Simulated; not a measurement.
## Run report: CaSe, band-structure calculation

The run: band-structure calculation of CaSe (I-4m2, 2 atoms in the cell). Method and program: DFT, r2SCAN, plane waves, PAW, no spin polarisation.

The structure was built on a prototype by a generator. The geometry comes from this level: r2SCAN (a point of a series of strains). It belongs to a series of runs on one base structure; here: epitaxial_xy strain +4.0%.

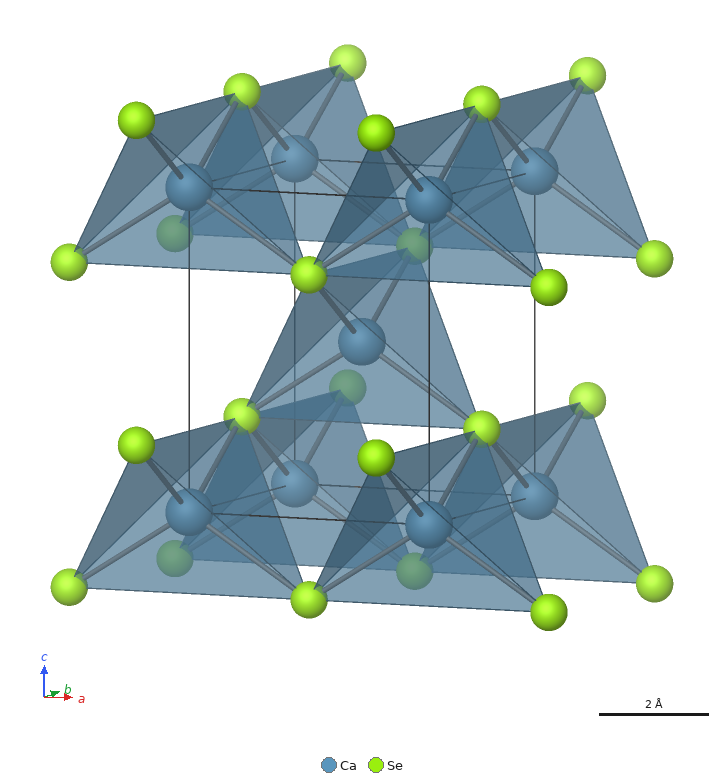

Figure 1. The structure as given in the input (polyhedral view of the cell 2 times as large as that of the calculation, set on its symmetry axes, seen slightly off an axis; polyhedra are completed across the faces of the cell).

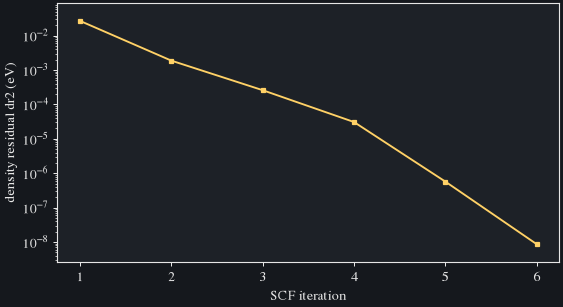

Figure 2. Convergence of the self-consistent field: density residual dr2 against the SCF iteration. The residual falls at every step.

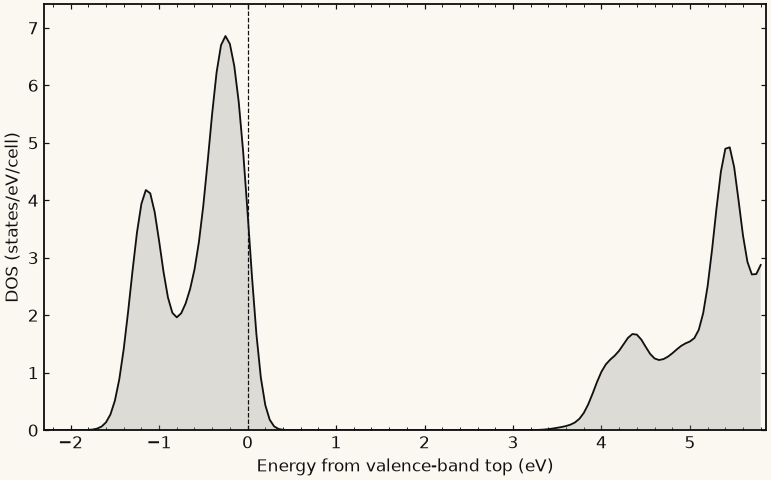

Figure 3. Density of states (the curve is built from the levels of the k mesh with Gaussians 0.3 eV wide, which also blur the band edges), with energies from the valence-band top. There is a gap of 3.55 eV on the k-point mesh. Small ripples come from the finite k-point mesh.

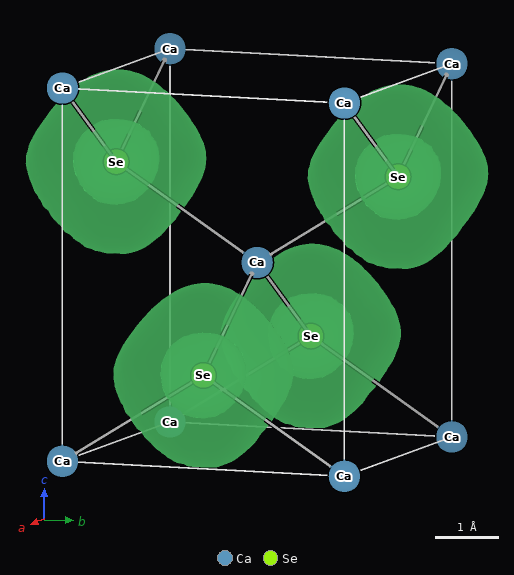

Figure 4. Isosurface of the electron localisation function at 0.75 (green), seen at an oblique angle. Core shells and regions of very low density are left out. Sticks mark near contacts. The outline is the cell set on symmetry axes. Along the contacts the grid gives the following. The fields are those of the smooth PAW valence density.

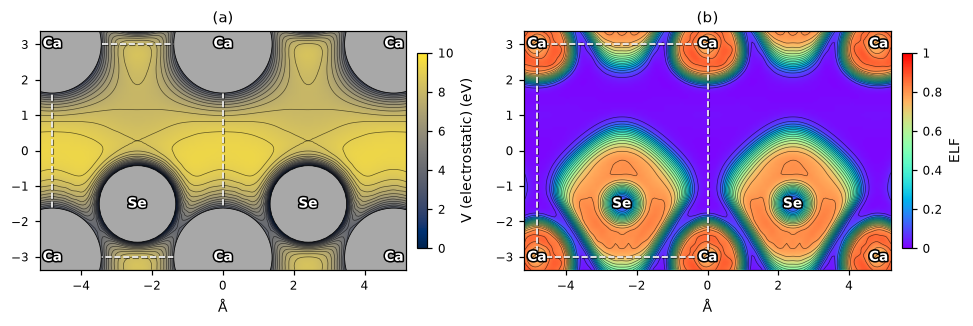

Figure 5. (a) electrostatic potential energy of an electron; (b) ELF on the (100) plane of the conventional cell. Grey discs, where drawn, cover atomic cores. The section cuts through Ca and Se sites. The strong features right at Ca lie inside the PAW spheres (semicore, d or f shells) and say nothing about bonding. Outside the cores the potential energy rises away from the atoms and is highest about 2.1 Å from the nearest atoms; outside the discs it spans about 9 eV, and its zero is arbitrary.

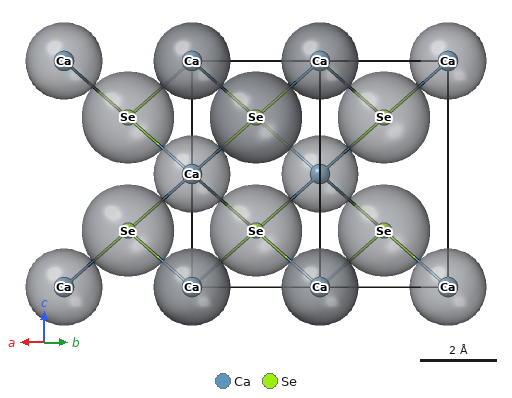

Figure 6. Isosurface of the valence electron density at 0.3 e/Å³ (grey), seen along [110]. Sticks mark near contacts. The outline is the cell set on symmetry axes. At this value the density breaks into separate islands; it holds about 85 % of the electrons treated as valence (semicore included). It is pinched off along the Ca–Se (2.84 Å) contacts. On the grid the lowest density along these lines, outside the cores, is 0.2 e/Å³ (Ca–Se, 2.84 Å).

The input that produced these results follows, with the program's output.

## Input
```yaml
crystal:
  lattice:
    - [0.0, 3.411399738, 3.0131021952]
    - [3.411399738, 0.0, 3.0131021952]
    - [3.411399738, 3.411399738, 0.0]
  atoms:
    - { symbol: Ca, position: [0.0, 0.0, 0.0] }
    - { symbol: Se, position: [0.25, 0.25, 0.25] }
kpoints:
  mp_grid: { grid: [6, 6, 6] }
  band_path:
    path:
      - [0.0, 0.0, 0.0]
      - [-0.5, -0.5, 0.0]
      - [-0.375, -0.375, 0.25]
      - [-0.375, 0.0, 0.375]
      - [0.0, 0.0, 0.5]
      - [-0.5, -0.25, 0.25]
    npoints: 1
hamiltonian:
  xc: r2scan
scf:
  occupations: { method: fixed }
  n_extra_bands: 4
output:
  forces: true
  stress: true
  eigenvalues: true
  write_density: true
  write_potential: true
  elf: true
  volumetric_format: npy
```

Launched with:
```bash
dft run input.yaml --threads 4 --pin off --max-ram 3686MiB --backend cpu --events-out ev --progress --plain --runs-dir out
```

## The program's output
```
scf.n_extra_bands = 4 over 13 filled bands (N_el = 26.0): the run solves 17 bands
Engine: dft, x86_64-unknown-linux-gnu
Pseudopotentials: kind: paw
Pseudopotential: Ca, paw, valence charge 10, recommended cutoff 500 eV (meta_gga), Ca.paw
Pseudopotential: Se, paw, valence charge 16, recommended cutoff 500 eV (meta_gga), Se.paw
Functional definition: r2SCAN
  parameter k0 = 0.174
  parameter k1 = 0.065
  parameter a1 = 4.9479
  exchange = r2scan_x(k0 = k0, k1 = k1, a1 = a1)
  correlation = r2scan_c
Crystal: 2 atoms, lattice volume = 70.131 Å³
Basis set: ecut = 500 eV, 1803 PW (Γ), exchange–correlation on 144×144×144 points (64 copies of the dense FFT grid, shifted against one another)
Bands: 17, of which v1, the nominal top of the filled ones, is band 13 counted from 1 (12 counted from 0)
Symmetry: 8 space group operations
Space group: I-4m2 (ITA 119), of the structure as read, at distance tolerance 4.1e-5 Å
k-points: 30 of 216 (time reversal used)
Non-local potential: Ca, projectors of the file, l = 0: 3, l = 1: 2, l = 2: 2
Non-local potential: Se, projectors of the file, l = 0: 2, l = 1: 2, l = 2: 3, l = 3: 1
PAW form: soft (Blöchl's): semilocal exchange-correlation on the pseudo side does not see the compensation charge
PAW frozen core: Ca, regenerated for the run's functional (the file was generated under x = pbe(κ = 0.804, μ = 0.2195149727645171), c = pbe(β = 0.06672455060314922))
PAW frozen core: Se, regenerated for the run's functional (the file was generated under x = pbe(κ = 0.804, μ = 0.2195149727645171), c = pbe(β = 0.06672455060314922))
PAW one-centre angular grid: Ca, 302 points (default); XC on 160 Gauss nodes
PAW one-centre angular grid: Se, 590 points (default); XC on 160 Gauss nodes
Initial density: superposition of atomic densities (neutral atoms: chi_scale 0, normalization atom), corrected by the library's trained network
Initial wavefunctions: pseudopotential atomic-orbital guess
Functional: x = r2scan, c = r2scan; τ floored in thin density (d = 2e-4 eV/Å³)
SCF iter   1: F=—  HF=-7303.795518 eV  |F-HF|=—  |Δ(HF+E_count)|=         —  Δρ=4.97e-3  dr2=2.67e-2  dr2_τ=9.10e-3  ethr=1.77e-3  ⟨swp⟩=4.4  Hψ=2473  notcnv=0  defer=47
preconditioner: auto → none  [insulator: Δε(μ)=3.639 eV  Ē_g=9.011 eV  n_scr=14 (ndim 8)  ℏωp=12.5 eV  f_vac=0.185  ε∞_Penn≈2.9]
SCF iter   2: F=—  HF=-7303.829348 eV  |F-HF|=—  |Δ(HF+E_count)|=   3.38e-2  Δρ=1.70e-3  dr2=1.87e-3  dr2_τ=4.68e-4  ethr=1.03e-4  ⟨swp⟩=4.0  Hψ=1246  notcnv=0  defer=60
SCF iter   3: F=—  HF=-7303.829317 eV  |F-HF|=—  |Δ(HF+E_count)|=   3.11e-5  Δρ=7.79e-4  dr2=2.59e-4  dr2_τ=2.34e-5  ethr=7.19e-6  ⟨swp⟩=3.0  Hψ=840  notcnv=0  defer=60
SCF iter   4: F=—  HF=-7303.829474 eV  |F-HF|=—  |Δ(HF+E_count)|=   1.57e-4  Δρ=2.67e-4  dr2=3.08e-5  dr2_τ=5.40e-6  ethr=9.96e-7  ⟨swp⟩=2.7  Hψ=765  notcnv=0  defer=60
SCF iter   5: F=—  HF=-7303.829489 eV  |F-HF|=—  |Δ(HF+E_count)|=   1.54e-5  Δρ=4.35e-5  dr2=5.73e-7  dr2_τ=8.87e-8  ethr=1.18e-7  ⟨swp⟩=2.0  Hψ=714  notcnv=0  defer=52
SCF iter   6: F=-7303.829490 eV  HF=-7303.829490 eV  |F-HF|=4.82e-9  |Δ(HF+E_count)|=   5.50e-7  Δρ=5.76e-6  dr2=8.72e-9  dr2_τ=1.60e-9  ethr=3.85e-10  ⟨swp⟩=12.3  Hψ=4389  notcnv=0
SCF 1 converged in 6 iterations: F = -7303.829490 eV  dr2 = 8.72e-9
  greatest PAW one-centre occupation: 1.000 electrons in one spin orbital (limit 2), on the Se atom at site 1 (counted from 0), in its partial waves of l = 2
NSCF: frozen V_eff on 6 k-points
SCF converged after 6 iterations
Free energy (F): -7303.829490 eV
Harris-Foulkes:  -7303.829490 eV  (|F-HF|=4.82e-9)
Internal energy: -7303.829490 eV  (E = F + TS)
E sigma→0 (E₀):  -7303.829490 eV
Fermi energy:    3.017113 eV
--- Per-component energies (eV) ---
  E_band       = -608.994426
  E_kinetic    = 397.510870
  E_local      = -3784.111111  (includes V_loc(G=0)·N_el)
  E_nonlocal   = -533.231078
  E_hartree    = 1724.026083
  E_xc         = -236.001705
  E_vxc        = -301.013306  (∫ρ·V_xc dr)
  E_paw        = -2788.209350  (= ΣΔE_a)
  E_vpaw       = 146.741144  (= ΣTr[D̂ρ^β])
  E_aug_tail   = -0.000213  (compensation charges beyond the density's cutoff)
  E_vtau       = 17.055232  (kinetic-family band-sum trace: ∫τ·v_τ [+ j·A + Jᵃ·Aᵃ] dr)
  E_ewald      = -2081.827551
  E_core_change = -1.985436  (= ΣΔE_core)
  E_smearing   = -0.000000  (= −TS)
  E_closure    = 0.000000  (closes the sum)
  Σ components = -7303.829490   (vs F -7303.829490, Δ=0.00e0)
--- Forces (eV/Å), atoms counted from 1 ---
  atom   1  Ca     0.00000000    -0.00000000     0.00000000
  atom   2  Se    -0.00000000     0.00000000     0.00000000
  max |Σ_I F_I| component: 1.08e-16 eV/Å
--- Stress (GPa, compression-positive) ---
       -0.181027       0.000000       0.000000
        0.000000      -0.181027       0.000000
        0.000000       0.000000      -0.028825
  P = ⅓ Tr σ = -0.1303 GPa (-1.303 kbar)
--- Band table (eV; the first three rows and the last of 30) ---
  k-point 0: bands = ["-42.5692", "-42.5660", "-42.5660", "-42.5650", "-42.5621", "-37.7555", "-17.9037", "-17.8698", "-17.8698", "-7.8466", "2.7722", "2.7722", "2.8926", "6.5636", "8.4752", "9.0868", "10.6238"]
  k-point 1: bands = ["-42.5692", "-42.5660", "-42.5660", "-42.5650", "-42.5621", "-37.7549", "-17.9097", "-17.8766", "-17.8719", "-7.7782", "2.3970", "2.7595", "2.9013", "7.3233", "8.4203", "8.9215", "10.2481"]
  k-point 2: bands = ["-42.5692", "-42.5660", "-42.5660", "-42.5649", "-42.5621", "-37.7538", "-17.9266", "-17.8851", "-17.8761", "-7.6398", "1.8396", "2.7278", "2.9812", "8.2983", "8.5481", "8.9134", "9.4827"]
  k-point 29: bands = ["-42.5694", "-42.5659", "-42.5659", "-42.5649", "-42.5621", "-37.7521", "-17.9509", "-17.8884", "-17.8884", "-7.4660", "1.7972", "2.6141", "2.6141", "6.9417", "8.3830", "9.6093", "9.6093"]
```

## File v_z.tsv
```
# z_ang	v_es[eV]	v_tot[eV]
# format = dft-planar-average/11
# xc	r2scan
# density_cutoff_ev	2000
# datasets	Ca=:simpson_from_first_knot:soft:shift=0	Se=:simpson_from_first_knot:soft:shift=0
# lattice	0.000000000	3.411399738	3.013102195
# lattice	3.411399738	0.000000000	3.013102195
# lattice	3.411399738	3.411399738	0.000000000
# sites	2
# site	20	0.000000000	0.000000000	0.000000000
# site	34	1.705699869	1.705699869	1.506551098
0.000000	-1.265448e0	-1.162966e1
0.134012	-1.673328e0	-1.235145e1
0.268025	-1.841189e0	-1.271994e1
0.402037	-1.661937e0	-1.263413e1
0.536050	-1.139600e0	-1.206812e1
0.670062	-3.843616e-1	-1.118333e1
0.804075	4.607705e-1	-1.017475e1
0.938087	1.281315e0	-9.126073e0
1.072100	2.011346e0	-8.111493e0
1.206112	2.625028e0	-7.184223e0
1.340124	3.129042e0	-6.386514e0
1.474137	3.564290e0	-5.723092e0
1.608149	3.973098e0	-5.070684e0
1.742162	4.384166e0	-4.349437e0
1.876174	4.838713e0	-3.562994e0
2.010187	5.387488e0	-2.650453e0
2.144199	6.053058e0	-1.593017e0
2.278211	6.769831e0	-4.860750e-1
2.412224	7.387374e0	5.287472e-1
2.546236	7.776951e0	1.301875e0
2.680249	7.941911e0	1.817614e0
2.814261	7.954164e0	2.165692e0
2.948274	7.851013e0	2.417150e0
3.082286	7.650772e0	2.550221e0
3.216299	7.366980e0	2.390017e0
3.350311	7.007305e0	1.962470e0
3.484323	6.571929e0	1.532938e0
3.618336	6.037345e0	9.883469e-1
3.752348	5.373037e0	8.361912e-3
3.886361	4.573765e0	-1.365339e0
4.020373	3.656470e0	-2.971135e0
4.154386	2.664331e0	-4.713799e0
4.288398	1.663887e0	-6.457573e0
4.422410	7.296257e-1	-8.092363e0
4.556423	-7.661738e-2	-9.516509e0
4.690435	-7.302196e-1	-1.067566e1
```

## Summary

| quantity | value |
| --- | --- |
| outcome | converged |
| space group (tolerance 0.01 Å) | I-4m2 (119) |
| electrons treated | 26 |
| free energy | −7303.8295 eV |
| Fermi energy | 3.017 eV |
| gap on the k-point mesh | 3.55 eV |
| pressure | −0.13 GPa |
| largest force (length of the vector) | under 0.001 eV/Å |
| hardware | 4 threads of Intel Xeon (Granite Rapids), 64 GiB of memory available, shared host |
| wall time | 2 s (CPU time 6.3 s) |
| peak memory | 0.59 GiB |
